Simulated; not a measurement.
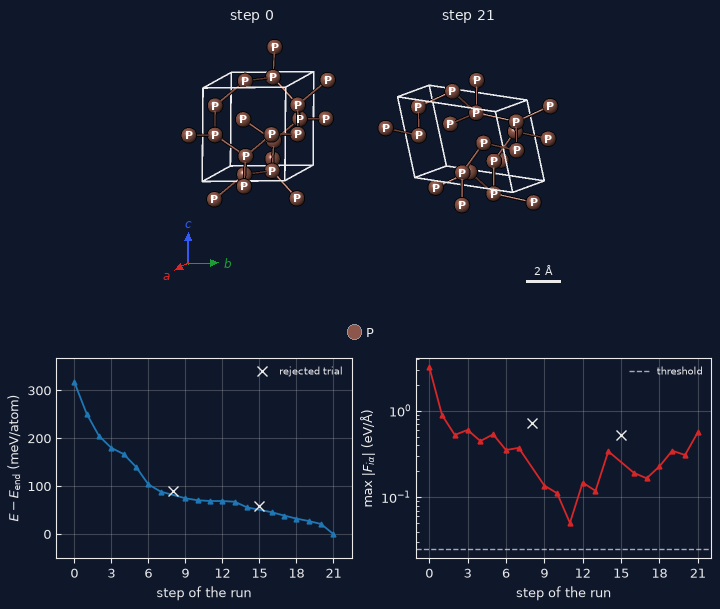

First and last geometry of a relaxation of crystalline P (a generated structure, set up in P1) (coarse preliminary run), with the history of the run. Style: ball-and-stick. Shown: the cell of the calculation, slightly off an axis.

All numbers below come from DFT PBE, scalar-relativistic, plane waves, PAW. (plane-wave cutoff 420 eV; k-point mesh 6 × 6 × 4; occupations gaussian; smearing width 0.2 eV; no spin polarisation; cell and atoms relaxed; force threshold 0.025 eV/Å; at most 60 steps)

Q: What do the curves and the structures tell?

A: The run was cut off at its time limit before the relaxation converged, so the last structure is only a point on the way. The energy falls by 318 meV per atom in 19 accepted moves (21 points after the start). Largest force component: 3.2 eV/Å at the start, 0.56 eV/Å at the end. Pressure: 2.51 GPa at the start and 1.05 GPa at the end. The line search rejected the trial steps at points 8, 15 of the run, counted from 0. A P atom moves most relative to the cell: 0.90 Å along [0 −1 −3]. The drawn cell changes as follows: a 5.059 → 4.860 Å (−3.9 %), b 4.988 → 5.975 Å (+19.8 %), c 5.722 → 5.020 Å (−12.3 %), α 89.6° → 111.0°, β 91.4° → 86.3°, γ 113.4° → 115.0°; the volume changes by −7.4 %. Some distances before and after: P–P 3.937 → 2.447 Å, P–P 4.153 → 2.869 Å, P–P 2.247 → 3.448 Å, P–P 3.876 → 2.814 Å. Among the angles between lasting bonds that change: P–P–P 126.2° → 81.2°, P–P–P 95.3° → 140.2°, P–P–P 119.6° → 76.6°. The space group stays P1 (No. 1).

Run time: the PBE cell relaxation behind this (6 atoms in its input) was stopped at its time limit after 9.7 min of wall time on one thread of Arm Neoverse V1, with a peak memory of 0.49 GiB. Command: `dft run input.yaml --threads 1 --pin off --max-ram 2560MiB --backend cpu --events-out ev --progress --plain --runs-dir out`. The host was shared, and the program was a development build.
